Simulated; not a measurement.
Se (R-3, No. 148): the input geometry of a calculation.

Space group R-3:H (No. 148). a = 13.284 Å, b = 13.284 Å, c = 6.677 Å, α = 90.00°, β = 90.00°, γ = 120.00°
| atom | site | symmetry | x | y | z |
| --- | --- | --- | --- | --- | --- |
| Se | 18f | 1 | 0.1417 | 0.1748 | 0.0784 |

What will a dark-field STEM-like image along [121] show? The image is simulated as a sum over atoms of Z^1.7, blurred by a 0.62 Å probe (no channelling). Shot noise was added.

The columns repeat on an oblique net of 2.14 × 6.73 Å with an angle of 99° (plane group p2). All columns are alike (Se). The shortest distance between visible columns is 0.92 Å in projection. Along the beam the structure repeats every 23.96 Å (by the cell; the image doesn't show it).

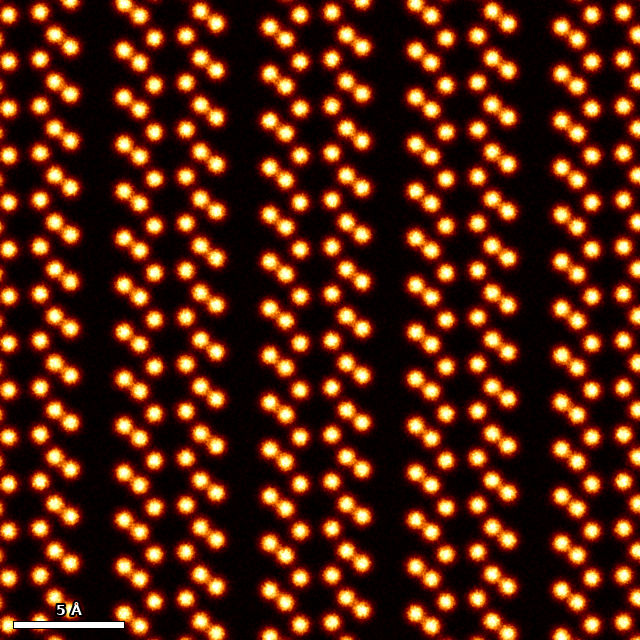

The simulated image.

Timing: the calculation behind this (6 atoms in its input) took 8.7 s of wall time on 2 threads of Arm Neoverse V1. The host was shared with other jobs. The program was a development build.
